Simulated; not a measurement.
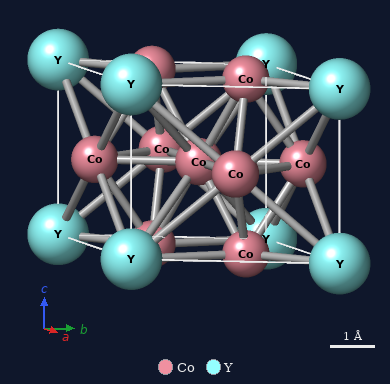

The crystal in a ball-and-stick representation, seen slightly off an axis. The wireframe shows the simulation cell.

```xyz
6
Lattice="2.4419 4.2294 0.0000 -2.4419 4.2294 0.0000 0.0000 0.0000 4.0715" Properties=species:S:1:pos:R:3 pbc="T T T"
Co    0.0000    4.2294    2.0357
Co    1.2209    2.1147    2.0357
Co   -1.2209    2.1147    2.0357
Y     0.0000    0.0000    0.0000
Co   -0.0002    2.8198    0.0000
Co   -0.0002    5.6391    0.0000
```

The calculation used an electronic-structure code, DFT, PAW plane waves, PBE, with E_cut = 420 eV, an 8×8×8 mesh of k-points, Fermi-Dirac smearing of 0.1 eV, no spin polarisation (a spin-restricted run, not always the ground state).

What are the atomic charges by Bader's partition?

Y +1.62 e; Co -0.32 e.

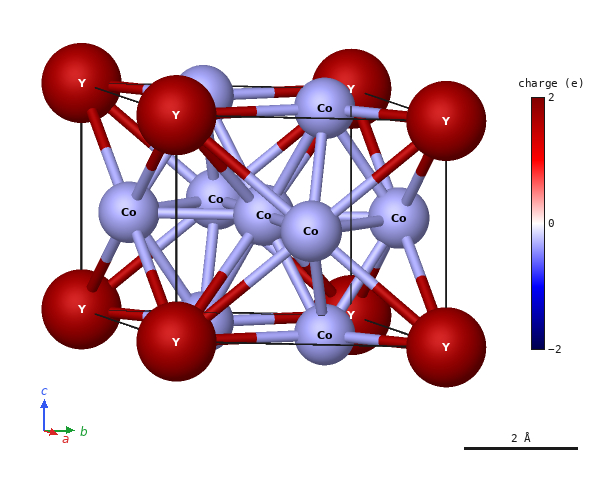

The atoms coloured by those charges.

Where the cell comes from: a generated cell, made by putting these elements into a known structure type (the compound may or may not exist in this form). No relaxation was applied. A calculation with the program used it as input.

At this level of theory the cell isn't at rest (stretched, at -9 GPa), so its distances can differ from those at equilibrium, the more so the softer the solid.

Time and hardware: the run behind this (6 atoms in its input) took 52 s (wall time) on one thread (processor not recorded). The program was a development build.
